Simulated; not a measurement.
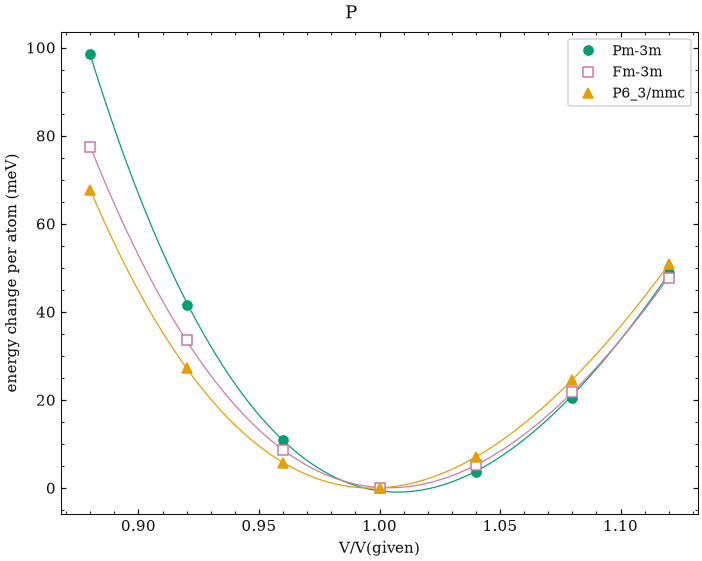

Plotted: energy change per atom against V/V(given), with one curve for each structure, for P. Each energy curve has its own zero, so the curves don't rank the structures.

How it was computed, with an electronic-structure code: plane-wave DFT, scalar-relativistic PAW made under PBE with cores redone for the functional, no dispersion; the given relaxed cell is scaled uniformly, energy at zero smearing counts from the unscaled cell, pressure at the given Fermi-Dirac smearing is positive in compression. Level: RPBE, no spin polarisation.

wave cutoff 420 eV; smearing width 0.1 eV.

Settings that differ: Pm-3m: k mesh 14×14×14; Fm-3m: k mesh 16×16×16; P6_3/mmc: k mesh 15×15×4; V(given) differs: Pm-3m 14.82 Å³/atom, Fm-3m 14.77 Å³/atom, P6_3/mmc 14.96 Å³/atom.

### Order the curves by fitted bulk modulus, smallest first.

P6_3/mmc 87, Fm-3m 91, Pm-3m 104 GPa.

Timing: 21 timed runs behind this (RPBE equation of state) took 0.42 to 3.5 s of wall time each (median 1 s), on 2 threads of Arm Neoverse V2 or Intel Xeon Platinum 8259CL (Skylake/Cascade Lake), where recorded. Some hosts were shared, and the program was a development build.
